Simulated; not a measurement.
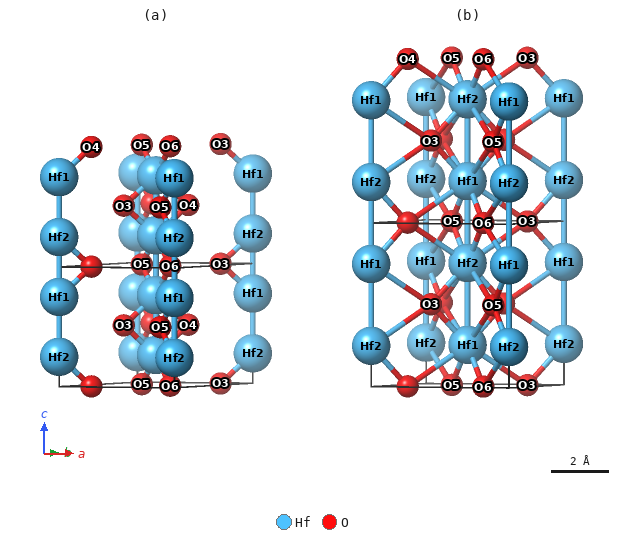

The structure of a crystal of HfO2 (built on the SiS2-72 type type) before (left) and after (right) a relaxation, at one scale.

A ball-and-stick model of the conventional cell (2 times the calculation's cell), repeated 1 × 1 × 2 with one cell outlined, seen from a free direction. Lengths and directions refer to the drawn axes.

Theory: DFT, PBEsol, plane waves, PAW. Settings: plane-wave cutoff 420 eV; k-point mesh 8 × 8 × 8; occupations fermi dirac; smearing width 0.03 eV; no spin polarisation; cell and atoms relaxed; force threshold 0.01 eV/Å; at most 120 steps.

Describe what moved and what it gained.

Answer. The largest moves relative to the cell, 0.39 Å, are those of O3, O4, O5 and O6. O6 goes roughly along −b. Hf stays in place. Cell: a 4.359 → 5.213 Å (+19.6 %), b 7.445 → 5.217 Å (−29.9 %), c 4.207 → 5.751 Å (+36.7 %). Volume +14.6 %. Among the contacts that change: Hf1–Hf2 2.103 → 2.876 Å, Hf1–O3 3.317 → 2.704 Å, Hf1–O3 (another image) 1.617 → 2.005 Å. New near contacts form: Hf1–O3 (3.32 → 2.70 Å), Hf1–O4 (3.32 → 2.70 Å), Hf1–O5 (3.32 → 2.70 Å), Hf1–O6 (3.32 → 2.70 Å). Among the angles between lasting bonds that change: Hf1–O3–Hf2 81.2° → 91.6°, O3–Hf1–O4 98.8° → 88.4°, O3–Hf1–O5 114.2° → 120.9°. The space group (tolerance 0.01 Å) goes from Ibam (No. 72) to I4/mcm (No. 140). Over 27 accepted moves (32 points after the start) the energy falls by 5238 meV per atom. The largest force component goes from 20 to under 0.0001 eV/Å. Pressure: 239.99 GPa at the start and 0.00 GPa at the end. The SCF was repeated 5 times at an unchanged geometry on a basis and grid sized afresh for the cell, which shifted the energy by 163 meV per atom at most. The run took 4 min on 2 threads of Arm Neoverse V2, on a shared host, peak memory 0.54 GiB.
